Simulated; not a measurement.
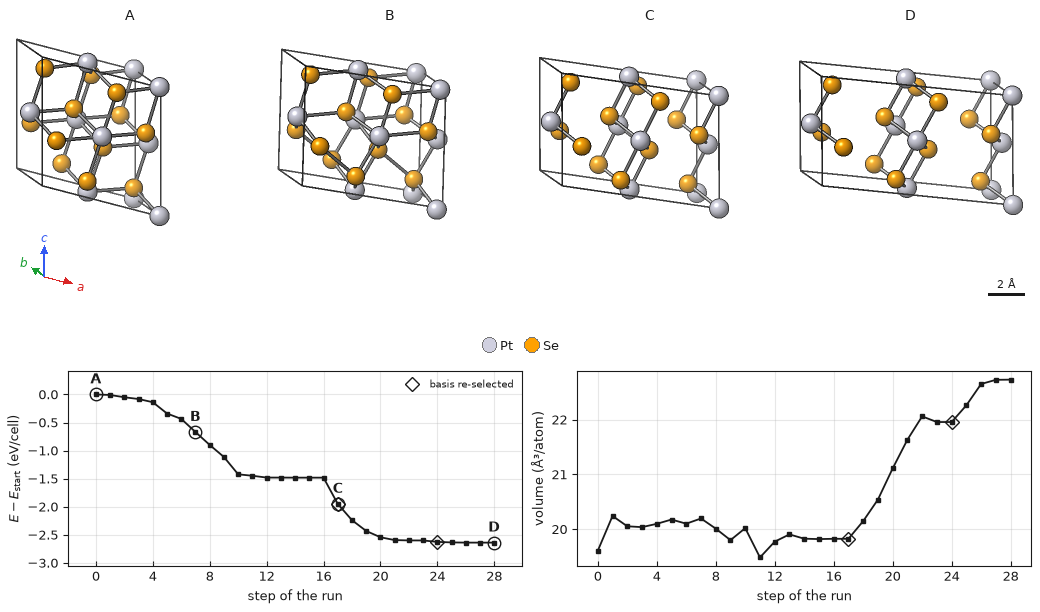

Frames of a relaxation of a crystal of PtSe$_{2}$ (built on the fluorite type), marked on the history of the run. A ball-and-stick model of the larger cell on standard axes (2 times the calculation's cell), seen slightly off an axis.

Case: shaken.

Theory: DFT, PBEsol, plane waves, PAW.

Input file:
```yaml
crystal:
  lattice:
    - [0.0061298944, 3.0937078345, 3.0863954804]
    - [6.1337849642, -0.0160228326, 6.2010735822]
    - [3.0632668774, 3.1042235405, -0.0043858116]
  atoms:
    - { symbol: Pt, position: [-0.0125219545, 0.0034553955, 0.0204758109] }
    - { symbol: Se, position: [0.2528487706, 0.1256267184, 0.2394401856] }
    - { symbol: Se, position: [0.7354235891, 0.3789319944, 0.7572164616] }
    - { symbol: Pt, position: [0.0003082413, 0.5027384804, -0.0105354239] }
    - { symbol: Se, position: [0.251149418, 0.6190515212, 0.2504949346] }
    - { symbol: Se, position: [0.7555422155, 0.8744805407, 0.7428225311] }
kpoints:
  mp_grid: { grid: [6, 6, 6] }
hamiltonian:
  xc: pbesol
scf:
  occupations: { method: fermi_dirac, width: 0.05 }
relax:
  f_tol: 0.01
  cell: {}
  max_steps: 120
output:
  write_density: true
  write_potential: true
  elf: true
  volumetric_format: npy
```

Run as
```bash
dft run input.yaml --threads 2 --pin off --max-ram 2211MiB --backend cpu --events-out ev --progress --plain --runs-dir out
```

Describe the path.

Answer. The run was cut off at its time limit before it had confirmed the relaxation, so the last structure need not be the relaxed one. The largest move relative to the cell is that of Se6, 0.18 Å along −a. Largest moves by element: Se 0.18 Å, Pt 0.12 Å. Cell: a 7.533 → 11.683 Å (+55.1 %), b 4.370 → 3.706 Å (−15.2 %), c 7.545 → 6.414 Å (−15.0 %), β 108.7° → 100.8°, γ 89.8° → 90.0°. Volume +15.9 %. Some distances before and after: Pt1–Se6 2.580 → 4.441 Å, Pt4–Se5 2.637 → 4.441 Å, Se3–Pt4 2.740 → 4.441 Å, Pt1–Se2 2.787 → 4.441 Å. Bonds break, among them: Pt1–Se2 (2.79 → 4.44 Å), Pt1–Se6 (2.58 → 4.44 Å), Pt4–Se5 (2.64 → 4.44 Å), Se3–Pt4 (2.74 → 4.44 Å). Among the angles between lasting bonds that change: Se2–Pt1–Se2 114.0° → 95.6°, Pt1–Se2–Pt1 114.0° → 95.6°, Se3–Pt4–Se3 112.1° → 95.6°. Within 0.06 Å the space group is P1 at the start and R-3m at the end; at a tighter tolerance small leftover displacements or strains of the cell lower it. After 26 accepted moves (28 points after the start) the energy has fallen by 2.639 eV per cell of the calculation. Largest force component: 0.14 eV/Å at the start, 0.00029 eV/Å at the end. Pressure: 1.89 GPa at the start and 0.00 GPa at the end. The SCF was repeated twice at an unchanged geometry on a basis and grid sized afresh for the cell, which shifted the energy by 0.467 eV per cell of the calculation at most. From step 0 to 7: Pt4 moves most (0.28 Å), volume +3.0 %, energy −0.669 eV per cell of the calculation. From step 7 to 17: Pt1 moves most (0.38 Å), volume −1.8 %, energy −1.280 eV per cell of the calculation. From step 17 to 28: Se atoms move most (0.15 Å), volume +14.7 %, energy −0.690 eV per cell of the calculation.

```tsv
step	E − E(0), meV/atom	largest force component, eV/Å	pressure, GPa	volume, Å³/atom	note
0	0.00	0.1427	1.89	19.608	
1	-1.53	0.0998	-2.01	20.243	
2	-8.28	0.1394	-0.74	20.054	
3	-13.58	0.1460	-0.54	20.039	
4	-22.99	0.1920	-0.69	20.099	
5	-56.59	0.2216	0.25	20.177	
6	-72.53	0.4299	1.65	20.102	
7	-111.52	0.6740	0.91	20.197	
8	-149.84	0.7440	0.65	20.012	
9	-185.68	1.0759	1.65	19.801	
10	-237.00	0.2585	-1.12	20.020	
11	-241.31	0.1746	2.14	19.486	
12	-246.68	0.0414	0.20	19.774	
13	-246.70	0.0327	-0.28	19.906	
14	-246.91	0.0074	-0.05	19.828	
15	-246.91	0.0021	0.06	19.821	
16	-246.91	0.0005	0.00	19.826	
17	-324.78	0.0099	4.51	19.826	same geometry, new basis
18	-373.14	0.0252	3.13	20.149	
19	-405.18	0.0401	1.94	20.542	
20	-423.82	0.0393	1.29	21.110	
21	-432.22	0.0095	0.37	21.635	
22	-433.24	0.0050	-0.16	22.060	
23	-433.34	0.0024	-0.01	21.957	
24	-437.57	0.0038	0.35	21.957	same geometry, new basis
25	-439.12	0.0053	0.25	22.263	
26	-439.71	0.0214	-0.18	22.652	
27	-439.75	0.0112	0.11	22.728	
28	-439.76	0.0003	0.00	22.731
```

The PBEsol relaxation behind this (6 atoms in its input) was stopped at its time limit after 25 min of wall time on 2 threads of Arm Neoverse V1, with a peak memory of 0.99 GiB. The host was shared, so the time is rough. The program was a development build.
